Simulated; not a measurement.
# Run report: MgF2, band-structure calculation

- system: MgF2 (6 atoms in the cell)
- method: DFT, r2SCAN, plane waves, PAW, no spin polarisation

The structure was built on a prototype by a generator. The geometry comes from this level: r2SCAN (a point of a series of strains). It belongs to a series of runs on one base structure; here: epitaxial_xy strain +1.0%.

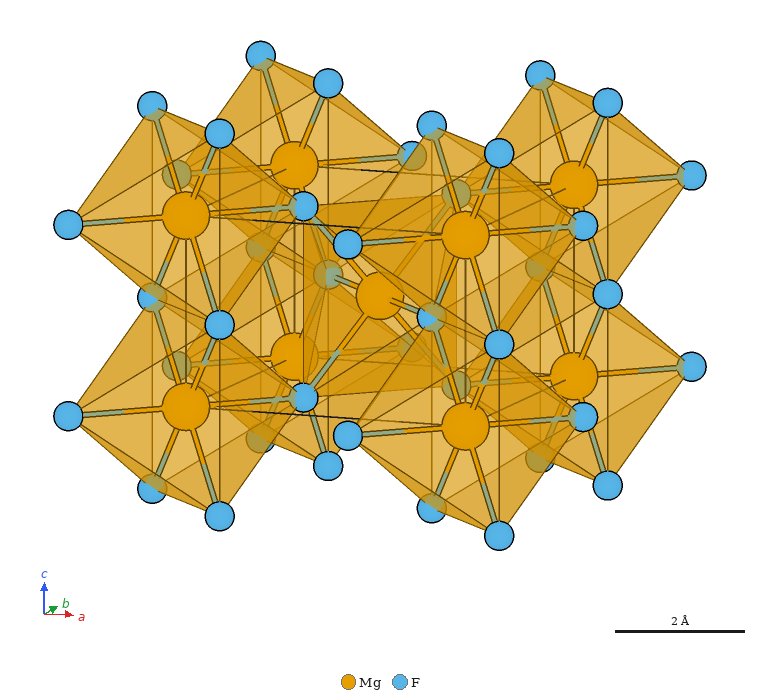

*The structure as given in the input (polyhedral view of the cell of the calculation, seen slightly off an axis; polyhedra are completed across the faces of the cell). An atom can appear more than once, as a periodic image.*

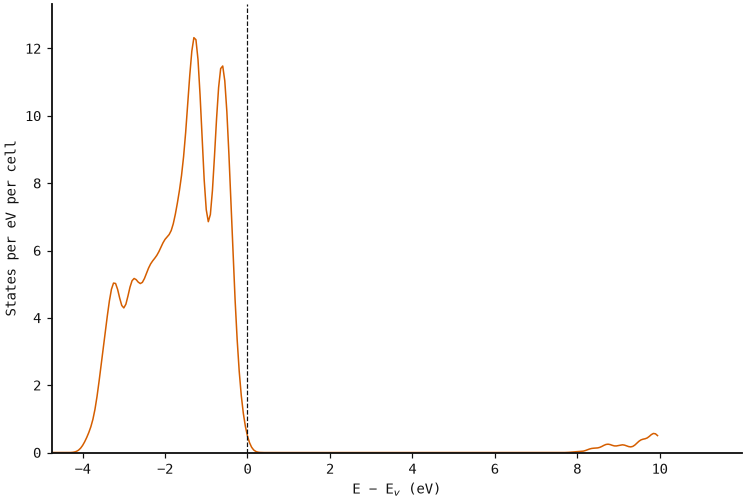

*Density of states (the curve is built from the levels of the k mesh with Gaussians 0.3 eV wide, which also blur the band edges), with energies from the valence-band top.*

There is a gap of 8.00 eV on the k-point mesh. Small ripples come from the finite k-point mesh.

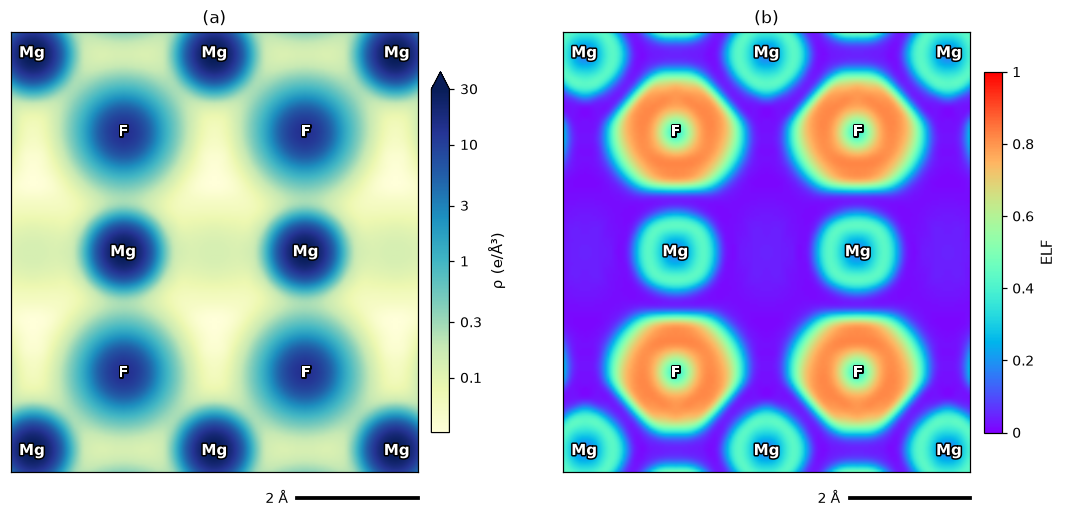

*(a) valence pseudo-density; (b) electron localisation function on the (110) plane of the conventional cell.*

Away from the nuclei the density in this plane falls to 0.03 e/Å³ at its lowest. The plotted fields are those of the smooth pseudo-waves, so they aren't physical inside the PAW spheres.

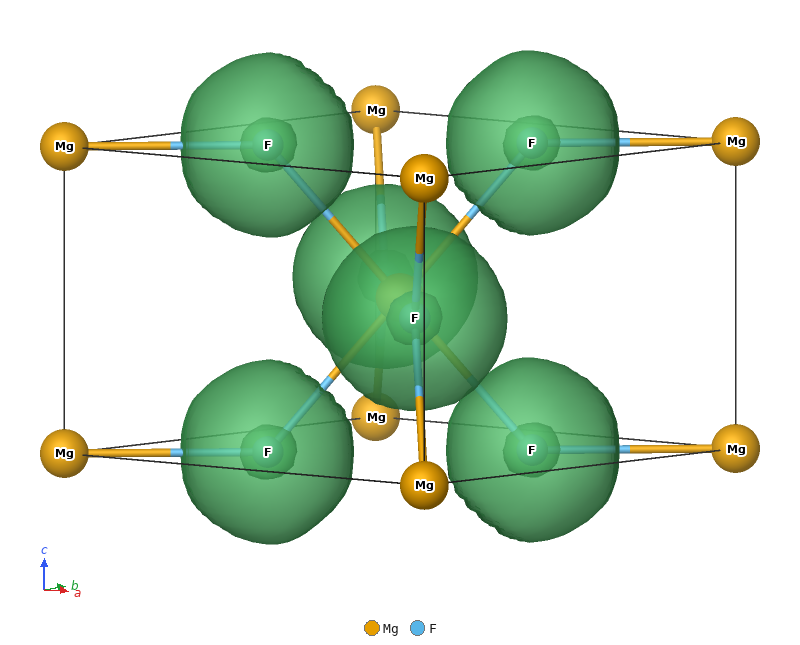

*Isosurface of the electron localisation function at 0.65 (green), seen at an oblique angle. Core shells and regions of very low density are left out. Sticks mark near contacts. The outline is the cell set on symmetry axes.*



The input and output of the run follow.

### The input
```yaml
crystal:
  lattice:
    - [4.6682361545, 0.0, 0.0]
    - [0.0, 4.6682361545, 0.0]
    - [0.0, 0.0, 3.0276291993]
  atoms:
    - { symbol: Mg, position: [0.0, 0.0, 0.0] }
    - { symbol: Mg, position: [0.5, 0.5, 0.5] }
    - { symbol: F, position: [0.3029505751, 0.3029505751, 0.0] }
    - { symbol: F, position: [0.1970494249, 0.8029505751, 0.5] }
    - { symbol: F, position: [0.8029505751, 0.1970494249, 0.5] }
    - { symbol: F, position: [0.6970494249, 0.6970494249, 0.0] }
kpoints:
  mp_grid: { grid: [6, 6, 8] }
  band_path:
    path:
      - [0.0, 0.0, 0.0]
      - [0.0, 0.5, 0.0]
      - [0.5, 0.5, 0.0]
      - [0.0, 0.0, 0.5]
      - [0.0, 0.5, 0.5]
      - [0.5, 0.5, 0.5]
    npoints: 1
hamiltonian:
  xc: r2scan
scf:
  occupations: { method: fixed }
  n_extra_bands: 5
output:
  forces: true
  stress: true
  eigenvalues: true
  write_density: true
  write_potential: true
  elf: true
  volumetric_format: npy
```

Launch command:
```bash
dft run input.yaml --threads 2 --pin off --max-ram 29491MiB --backend cpu --events-out ev --progress --plain --runs-dir out
```

### The program's output
```
scf.n_extra_bands = 5 over 24 filled bands (N_el = 48.0): the run solves 29 bands
Engine: dft, x86_64-unknown-linux-gnu
Pseudopotentials: kind: paw
Pseudopotential: Mg, paw, valence charge 10, recommended cutoff 500 eV (meta_gga), Mg.paw
Pseudopotential: F, paw, valence charge 7, recommended cutoff 500 eV (meta_gga), F.paw
Functional definition: r2SCAN
  parameter k0 = 0.174
  parameter k1 = 0.065
  parameter a1 = 4.9479
  exchange = r2scan_x(k0 = k0, k1 = k1, a1 = a1)
  correlation = r2scan_c
Crystal: 6 atoms, lattice volume = 65.979 Å³
Basis set: ecut = 500 eV, 1683 PW (Γ), exchange–correlation on 144×144×96 points (64 copies of the dense FFT grid, shifted against one another)
Bands: 29, of which v1, the nominal top of the filled ones, is band 24 counted from 1 (23 counted from 0)
Symmetry: 16 space group operations
Space group: P42/mnm (ITA 136), of the structure as read, at distance tolerance 4.0e-5 Å
k-points: 50 of 288
Non-local potential: Mg, projectors of the file, l = 0: 3, l = 1: 2, l = 2: 1
Non-local potential: F, projectors of the file, l = 0: 2, l = 1: 2, l = 2: 1
PAW form: soft (Blöchl's): semilocal exchange-correlation on the pseudo side does not see the compensation charge
PAW frozen core: Mg, regenerated for the run's functional (the file was generated under x = pbe(κ = 0.804, μ = 0.2195149727645171), c = pbe(β = 0.06672455060314922))
PAW frozen core: F, regenerated for the run's functional (the file was generated under x = pbe(κ = 0.804, μ = 0.2195149727645171), c = pbe(β = 0.06672455060314922))
PAW one-centre angular grid: Mg, 302 points (default); XC on 224 Gauss nodes
PAW one-centre angular grid: F, 302 points (default); XC on 160 Gauss nodes
Initial density: superposition of atomic densities (neutral atoms: chi_scale 0, normalization atom), corrected by the library's trained network
Initial wavefunctions: pseudopotential atomic-orbital guess
Functional: x = r2scan, c = r2scan; τ floored in thin density (d = 2e-4 eV/Å³)
SCF iter   1: F=—  HF=-7103.116660 eV  |F-HF|=—  |Δ(HF+E_count)|=         —  Δρ=8.81e-3  dr2=3.28e-2  dr2_τ=1.41e-1  ethr=1.77e-3  ⟨swp⟩=4.9  Hψ=5877  notcnv=0  defer=131
preconditioner: auto → Resta (q_TF=auto, 2.587 Å⁻¹)  ε∞=2.6  [insulator: Δε(μ)=8.157 eV  Ē_g=20.752 eV  n_scr=18 (ndim 8)  ℏωp=25.9 eV  f_vac=0.092  ε∞_Penn≈2.6]
SCF iter   2: F=—  HF=-7103.238901 eV  |F-HF|=—  |Δ(HF+E_count)|=   1.22e-1  Δρ=4.04e-3  dr2=4.51e-3  dr2_τ=8.33e-4  ethr=6.84e-5  ⟨swp⟩=3.0  Hψ=3195  notcnv=0  defer=147
SCF iter   3: F=—  HF=-7103.239097 eV  |F-HF|=—  |Δ(HF+E_count)|=   1.96e-4  Δρ=1.17e-3  dr2=5.86e-4  dr2_τ=7.23e-5  ethr=9.40e-6  ⟨swp⟩=3.0  Hψ=2079  notcnv=0  defer=147
SCF iter   4: F=—  HF=-7103.239040 eV  |F-HF|=—  |Δ(HF+E_count)|=   5.70e-5  Δρ=3.22e-4  dr2=2.46e-5  dr2_τ=5.22e-6  ethr=1.22e-6  ⟨swp⟩=2.1  Hψ=2106  notcnv=0  defer=147
SCF iter   5: F=—  HF=-7103.239040 eV  |F-HF|=—  |Δ(HF+E_count)|=   2.75e-7  Δρ=5.43e-5  dr2=8.76e-7  dr2_τ=3.39e-7  ethr=5.12e-8  ⟨swp⟩=2.0  Hψ=2056  notcnv=0  defer=51
SCF iter   6: F=-7103.239041 eV  HF=-7103.239041 eV  |F-HF|=1.96e-8  |Δ(HF+E_count)|=   9.84e-7  Δρ=7.22e-6  dr2=1.03e-8  dr2_τ=5.38e-9  ethr=2.08e-10  ⟨swp⟩=14.6  Hψ=11652  notcnv=0
SCF 1 converged in 6 iterations: F = -7103.239041 eV  dr2 = 1.03e-8
  greatest PAW one-centre occupation: 1.000 electrons in one spin orbital (limit 2), on the Mg atom at site 1 (counted from 0), in its partial waves of l = 0
NSCF: frozen V_eff on 6 k-points
SCF converged after 6 iterations
Free energy (F): -7103.239041 eV
Harris-Foulkes:  -7103.239041 eV  (|F-HF|=1.96e-8)
Internal energy: -7103.239041 eV  (E = F + TS)
E sigma→0 (E₀):  -7103.239041 eV
Fermi energy:    1.665917 eV
--- Per-component energies (eV) ---
  E_band       = -882.951741
  E_kinetic    = 992.048250
  E_local      = -5344.677415  (includes V_loc(G=0)·N_el)
  E_nonlocal   = 481.922889
  E_hartree    = 1931.315866
  E_xc         = -375.126743
  E_vxc        = -549.627796  (∫ρ·V_xc dr)
  E_paw        = -1405.690916  (= ΣΔE_a)
  E_vpaw       = -365.337612  (= ΣTr[D̂ρ^β])
  E_aug_tail   = 0.004152  (compensation charges beyond the density's cutoff)
  E_vtau       = 40.084687  (kinetic-family band-sum trace: ∫τ·v_τ [+ j·A + Jᵃ·Aᵃ] dr)
  E_ewald      = -3382.857141
  E_core_change = -0.177982  (= ΣΔE_core)
  E_smearing   = -0.000000  (= −TS)
  E_closure    = -0.000000  (closes the sum)
  Σ components = -7103.239041   (vs F -7103.239041, Δ=0.00e0)
--- Forces (eV/Å), atoms counted from 1 ---
  atom   1  Mg     0.00000000    -0.00000000     0.00000000
  atom   2  Mg     0.00000000     0.00000000     0.00000000
  atom   3  F     -0.00144902    -0.00144902     0.00000000
  atom   4  F      0.00144902    -0.00144902     0.00000000
  atom   5  F     -0.00144902     0.00144902     0.00000000
  atom   6  F      0.00144902     0.00144902     0.00000000
  max |Σ_I F_I| component: 4.34e-19 eV/Å
--- Stress (GPa, compression-positive) ---
       -1.911891       0.000000       0.000000
        0.000000      -1.911891       0.000000
        0.000000       0.000000       0.017382
  P = ⅓ Tr σ = -1.2688 GPa (-12.688 kbar)
--- Band table (eV; the first three rows and the last of 50) ---
  k-point 0: bands = ["-71.5977", "-71.5969", "-36.7295", "-36.7295", "-36.7050", "-36.7050", "-36.7006", "-36.6973", "-20.1520", "-19.3779", "-19.3779", "-19.3151", "-2.3299", "-0.7987", "-0.4182", "-0.4182", "-0.1733", "-0.1338", "0.4882", "0.4882", "0.9727", "1.3375", "1.3375", "1.6659", "9.6618", "14.9317", "14.9317", "16.6037", "16.9611"]
  k-point 1: bands = ["-71.5973", "-71.5966", "-36.7275", "-36.7275", "-36.7075", "-36.7049", "-36.7049", "-36.7045", "-20.0951", "-19.3690", "-19.3690", "-19.3185", "-2.2300", "-0.6928", "-0.3683", "-0.3683", "-0.2896", "-0.2248", "0.3463", "0.3463", "0.6850", "1.2867", "1.2867", "1.5933", "10.1306", "15.2962", "15.2962", "16.8153", "16.9956"]
  k-point 2: bands = ["-71.5964", "-71.5959", "-36.7240", "-36.7224", "-36.7224", "-36.7218", "-36.7047", "-36.7047", "-19.9421", "-19.3474", "-19.3474", "-19.3415", "-1.9575", "-0.6224", "-0.4097", "-0.3933", "-0.2834", "-0.2834", "0.0673", "0.0795", "0.0795", "1.1424", "1.1424", "1.3736", "11.3222", "16.2113", "16.2113", "16.8929", "17.1257"]
  k-point 49: bands = ["-71.5950", "-71.5950", "-36.7467", "-36.7467", "-36.7140", "-36.7140", "-36.7059", "-36.7059", "-19.5054", "-19.5054", "-19.3538", "-19.3538", "-1.9950", "-1.9950", "-1.2975", "-1.2975", "0.2040", "0.2040", "0.2730", "0.2730", "1.0472", "1.0472", "1.1774", "1.1774", "15.9210", "15.9210", "16.0948", "16.0948", "17.3326"]
```

### File bands.tsv
```
# k_distance	band_0	band_1	band_2	band_3	band_4	band_5	band_6	band_7	band_8	band_9	band_10	band_11	band_12	band_13	band_14	band_15	band_16	band_17	band_18	band_19	band_20	band_21	band_22	band_23	band_24	band_25	band_26	band_27	band_28
# fermi_ev = 1.665917
# lock_threshold_ev = 1e-6
# [0, 0, 0] at k_distance = 0.000000
# [0, 0.5, 0] at k_distance = 0.672972
# [0.5, 0.5, 0] at k_distance = 1.345944
# [0, 0, 0.5] at k_distance = 2.753951
# [0, 0.5, 0.5] at k_distance = 3.426923
# [0.5, 0.5, 0.5] at k_distance = 4.099895
# levels_relative_to = fermi_ev
# free_energy_ev = -7103.239041
# largest_residual_norms_ev = 3.204e-4 3.305e-4 3.226e-4 4.470e-4 3.370e-4 4.440e-4 3.250e-4 4.073e-4 1.058e-3 1.619e-3 1.935e-3 2.266e-3 1.038e-3 1.368e-3 1.166e-3 1.253e-3 1.404e-3 1.433e-3 1.174e-3 1.700e-3 1.207e-3 1.196e-3 7.700e-4 8.111e-4 8.623e-4 1.748e-3 1.785e-3 1.065e-3 1.132e-3
0.000000	-73.263633	-73.262844	-38.395458	-38.395458	-38.370965	-38.370965	-38.366540	-38.363243	-21.817897	-21.043785	-21.043785	-20.980968	-3.995805	-2.464579	-2.084102	-2.084102	-1.839197	-1.799674	-1.177694	-1.177694	-0.693225	-0.328465	-0.328465	0.000000	7.995869	13.265770	13.265770	14.937768	15.295177
0.672972	-73.263233	-73.263233	-38.391800	-38.391800	-38.374799	-38.374799	-38.364882	-38.364882	-21.479872	-21.479872	-20.973750	-20.973750	-3.267946	-3.267946	-1.738912	-1.738912	-1.500449	-1.500449	-1.369977	-1.369977	-0.938284	-0.938284	-0.378720	-0.378720	10.404777	10.404777	14.564963	14.564963	16.492408
1.345944	-73.263250	-73.263250	-38.396200	-38.396200	-38.370510	-38.370510	-38.364881	-38.364881	-21.372055	-21.372055	-21.089304	-21.089304	-3.036940	-3.036940	-2.078991	-2.078991	-1.231046	-1.231046	-1.223169	-1.223169	-0.937506	-0.937506	-0.791332	-0.791332	12.156427	12.156427	12.230424	12.230424	18.514943
2.753951	-73.260902	-73.260902	-38.412653	-38.412653	-38.379871	-38.379871	-38.371659	-38.371659	-21.214579	-21.214579	-20.982329	-20.982329	-2.901019	-2.901019	-2.422280	-2.422280	-2.208885	-2.208885	-1.423334	-1.423334	-1.120130	-1.120130	-0.850599	-0.850599	12.868867	12.868867	16.074418	16.074418	16.378081
3.426923	-73.260919	-73.260919	-38.414200	-38.414200	-38.379813	-38.379813	-38.370261	-38.370261	-21.161471	-21.161471	-21.034024	-21.034024	-3.104774	-3.104774	-2.881576	-2.881576	-2.033116	-2.033116	-1.348108	-1.348108	-0.734788	-0.734788	-0.669114	-0.669114	13.732596	13.732596	14.564952	14.564952	16.890699
4.099895	-73.260908	-73.260908	-38.412608	-38.412608	-38.379961	-38.379961	-38.371797	-38.371797	-21.171272	-21.171272	-21.019708	-21.019708	-3.660922	-3.660922	-2.963457	-2.963457	-1.461889	-1.461889	-1.392927	-1.392927	-0.618740	-0.618740	-0.488471	-0.488471	14.255074	14.255074	14.428879	14.428879	15.666662
```

### File rho_z.tsv
```
# z_ang	rho[e/angstrom^3]
# format = dft-planar-average/11
# lattice	4.668236154	0.000000000	0.000000000
# lattice	0.000000000	4.668236154	0.000000000
# lattice	0.000000000	0.000000000	3.027629199
# sites	6
# site	12	0.000000000	0.000000000	0.000000000
# site	12	2.334118077	2.334118077	1.513814600
# site	9	1.414244828	1.414244828	0.000000000
# site	9	0.919873250	3.748362905	1.513814600
# site	9	3.748362905	0.919873250	1.513814600
# site	9	3.253991327	3.253991327	0.000000000
0.000000	1.430951e0
0.126151	1.301373e0
0.252302	9.830569e-1
0.378454	6.322845e-1
0.504605	3.770994e-1
0.630756	2.488416e-1
0.756907	2.137355e-1
0.883059	2.488416e-1
1.009210	3.770994e-1
1.135361	6.322845e-1
1.261512	9.830569e-1
1.387663	1.301373e0
1.513815	1.430951e0
1.639966	1.301373e0
1.766117	9.830569e-1
1.892268	6.322845e-1
2.018419	3.770994e-1
2.144571	2.488416e-1
2.270722	2.137355e-1
2.396873	2.488416e-1
2.523024	3.770994e-1
2.649176	6.322845e-1
2.775327	9.830569e-1
2.901478	1.301373e0
```

### File v_z.tsv
```
# z_ang	v_es[eV]	v_tot[eV]
# format = dft-planar-average/11
# xc	r2scan
# density_cutoff_ev	2000
# datasets	Mg=:simpson_from_first_knot:soft:shift=0	F=:simpson_from_first_knot:soft:shift=0
# lattice	4.668236154	0.000000000	0.000000000
# lattice	0.000000000	4.668236154	0.000000000
# lattice	0.000000000	0.000000000	3.027629199
# sites	6
# site	12	0.000000000	0.000000000	0.000000000
# site	12	2.334118077	2.334118077	1.513814600
# site	9	1.414244828	1.414244828	0.000000000
# site	9	0.919873250	3.748362905	1.513814600
# site	9	3.748362905	0.919873250	1.513814600
# site	9	3.253991327	3.253991327	0.000000000
0.000000	-1.283120e0	-1.225405e1
0.126151	-8.605618e-1	-1.174536e1
0.252302	3.845786e-1	-1.012025e1
0.378454	2.212485e0	-7.628811e0
0.504605	4.205634e0	-4.980184e0
0.630756	5.903628e0	-2.825894e0
0.756907	6.627012e0	-1.932008e0
0.883059	5.903628e0	-2.825894e0
1.009210	4.205634e0	-4.980184e0
1.135361	2.212485e0	-7.628811e0
1.261512	3.845786e-1	-1.012025e1
1.387663	-8.605618e-1	-1.174536e1
1.513815	-1.283120e0	-1.225405e1
1.639966	-8.605618e-1	-1.174536e1
1.766117	3.845786e-1	-1.012025e1
1.892268	2.212485e0	-7.628811e0
2.018419	4.205634e0	-4.980184e0
2.144571	5.903628e0	-2.825894e0
2.270722	6.627012e0	-1.932008e0
2.396873	5.903628e0	-2.825894e0
2.523024	4.205634e0	-4.980184e0
2.649176	2.212485e0	-7.628811e0
2.775327	3.845786e-1	-1.012025e1
2.901478	-8.605618e-1	-1.174536e1
```

### Key numbers

| quantity | value |
| --- | --- |
| outcome | converged |
| space group (tolerance 0.01 Å) | P4₂/mnm (136) |
| electrons treated | 48 |
| free energy | −7103.2390 eV |
| Fermi energy | 1.666 eV |
| gap on the k-point mesh | 8.00 eV |
| pressure | −1.27 GPa |
| largest force (length of the vector) | 0.002 eV/Å |
| hardware | 2 threads of AMD EPYC (Zen 3), 1656 GiB of memory available, shared host |
| wall time | 5.5 s (CPU time 10 s) |
| peak memory | 0.65 GiB |
